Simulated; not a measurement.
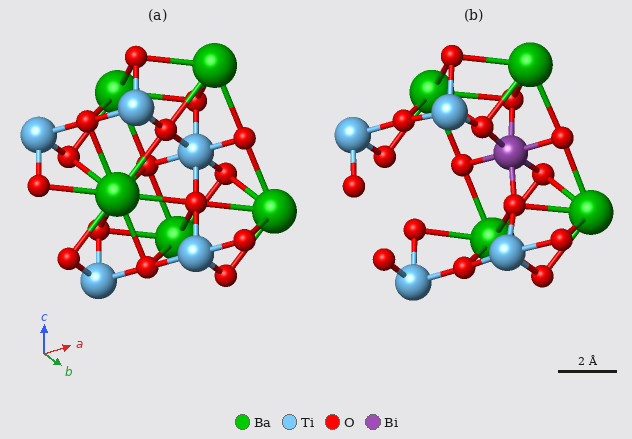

Left: perfect BaTiO₃. Right: the same region with a pair of point defects, after relaxing the atoms in a supercell of 40 sites. The picture is a ball-and-stick view of the atoms within 5.0 Å of one point, in a slice 5.0 Å thick across the line of sight, seen from a free direction.

Theory: DFT, PBEsol, PAW, plane waves. Settings: plane-wave cutoff 420 eV; k-point mesh 1 × 1 × 1; mesh shifted by (0.25, 0.25, 0.25); collinear spin. Fermi-Dirac smearing of 0.01 eV. A uniform background neutralises the charged cell. The axes drawn are those of the host's conventional cell.

Question: What kind of defect was made?

Answer: A titanium atom is replaced by bismuth and a barium atom is taken out (a vacancy), the two sites 3.4 Å apart.

The charge state of the cell is +1.

Question: How does the lattice respond?

Answer: In the host the Ti atom has 6 O at 1.99 Å; the Bi atom ends with 6 O at 2.04 to 2.08 Å. Around the empty Ba site the host had 12 O at 2.81 Å; after relaxation the nearest atoms are 12 O at 2.82 to 2.91 Å, 4 Ti at 3.28 to 3.31 Å. Of the host's atoms, a titanium atom moves furthest from its site, by 0.17 Å. The Bi atom itself moves about 0.06 Å from where it was put, the exact value depending on how a shift of the host is counted. The cell's net moment is 2.00 μB.

Limits of the set-up: the periodic images lie only 7.9 Å apart, so the values are limited by the cell's size; the cell is charged, on a uniform background, and energies carry no finite-size correction.

Run time: a run of the PBEsol relaxation behind this (39 atoms in its input) took 79 s of wall time on 7 threads of Arm Neoverse V2. Launch command: `dft run in.yaml --threads 7 --pin off --max-ram 13300MiB --runs-dir r --events-out ev --progress --plain`. The machine was shared, so the time is rough. The program was a development build.
